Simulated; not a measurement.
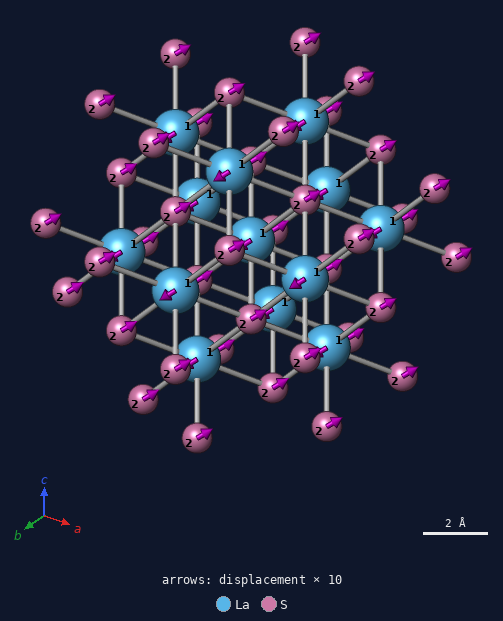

Solid LaS (built on the rocksalt type). The purple arrows show how the atoms are displaced (without the part that the change of the cell carries along), magnified 10 times. Besides, the cell is strained by +0.7 % along [1 −3 2], +0.4 % along [2 0 −1], −3.2 % along [1 2 3] (volume −2.0 %). Style: ball-and-stick. Shown: the conventional cell (4 times the calculation's cell), from a free direction. Lengths and directions refer to the drawn axes.

The calculation used DFT r2SCAN, scalar-relativistic, plane waves, PAW. Set-up: plane-wave cutoff 500 eV; k-point mesh 10 × 10 × 10; occupations gaussian; smearing width 0.05 eV; no spin polarisation.

> How are the atoms displaced, and what does the calculation give?

Atoms are displaced by 0.06 Å relative to the cell: La1 0.06 Å roughly along [−1 2 −1], S2 0.06 Å roughly along [1 −2 1]. No relaxation follows. Energy change: +34.5 meV per atom. Pressure: 0.0 GPa before, 2.3 GPa after. The principal stresses (compression positive) are 4.4 GPa roughly along [0 2 3], 2.2 GPa roughly along [1 3 −2], 0.3 GPa roughly along [3 −1 0]. The largest forces, 0.85 eV/Å, act on La1 and S2; on La1 it points along [1 −2 1]. The forces point straight back along the displacements (cosine −1.00). It is metallic before and after. Some distances before and after: La–S 2.944 → 2.821 to 3.033 Å. The space group (tolerance 0.01 Å) goes from Fm-3m (No. 225) to P1 (No. 1).

Run times: of two timed runs behind this (r2SCAN single point; inputs of 2 atoms), the shorter took 1.5 s of wall time and the longer 16 s, on 2 threads of Intel Xeon 6975P-C (Granite Rapids). Launch command: `dft run input.yaml --threads 2 --pin off --max-ram 3072MiB --backend cpu --events-out ev --progress --plain --runs-dir out`. The hosts were shared, and the program was a development build.
